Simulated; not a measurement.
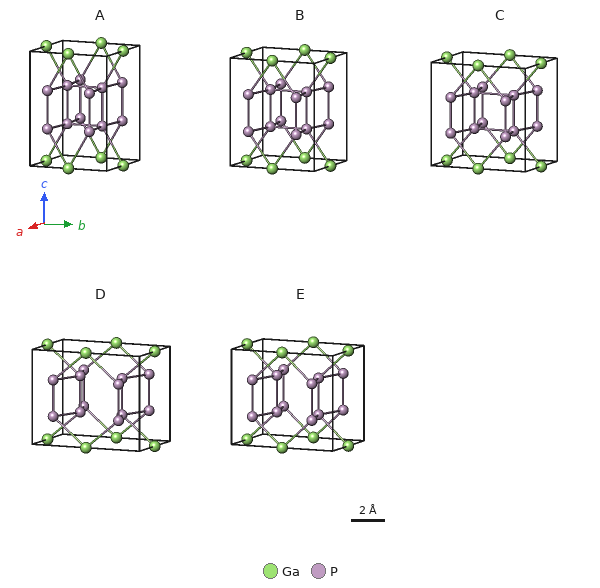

5 geometries from one relaxation of solid GaP₄ (a generated structure, set up in Cmmm), in shuffled order. The picture is a ball-and-stick view of the conventional cell (2 times the calculation's cell), seen slightly off an axis. Lengths and directions refer to the drawn axes.

The calculation used an electronic-structure code, DFT PBE, scalar-relativistic, plane waves, PAW. Set-up: plane-wave cutoff 420 eV; k-point mesh 10 × 10 × 8; occupations gaussian; smearing width 0.1 eV; no spin polarisation; cell and atoms relaxed; force threshold 0.01 eV/Å; at most 80 steps.

**Put them in the order of the run, from the start to the converged end.**

D, E, C, B, A. They are steps 0, 8, 14, 16, 26, at +124 meV per atom, +112 meV per atom, +106 meV per atom, +43.3 meV per atom relative to the last. After 21 accepted moves (26 points after the start) the energy has fallen by 124 meV per atom. Largest force component: 0.17 eV/Å at the start, 0.0031 eV/Å at the end. Pressure: 0.03 GPa at the start and 0.01 GPa at the end. The line search rejected the trial steps at points 2, 11, 18 of the run, counted from 0. At 2 points the geometry stayed and the basis and grid were re-selected for the new cell (energy shift of 7.4 meV per atom at most each time). The largest moves relative to the cell, 0.24 Å, are those of P atoms. Ga stays in place. The volume changes by −6.7 %, with a 4.568 → 4.912 Å (+7.5 %), b 7.126 → 5.110 Å (−28.3 %), c 5.816 → 7.039 Å (+21.0 %). Some distances before and after: P–P 4.345 → 2.788 Å, P–P 2.781 → 2.321 Å, P–P 2.234 → 2.354 Å, Ga–P 2.816 → 2.726 Å. Among the angles between lasting bonds that change: P–Ga–P 79.0° → 118.5°, P–Ga–P 101.0° → 61.5°, P–P–P 142.2° → 169.1°. The space group stays Cmmm (No. 65).

A run of the PBE cell relaxation behind this (5 atoms in its input) took 14 min of wall time on one thread of Arm Neoverse V1, with a peak memory of 0.56 GiB. The command was `dft run input.yaml --threads 1 --pin off --max-ram 2560MiB --backend cpu --events-out ev --progress --plain --runs-dir out`. The host was shared, and the program was a development build.
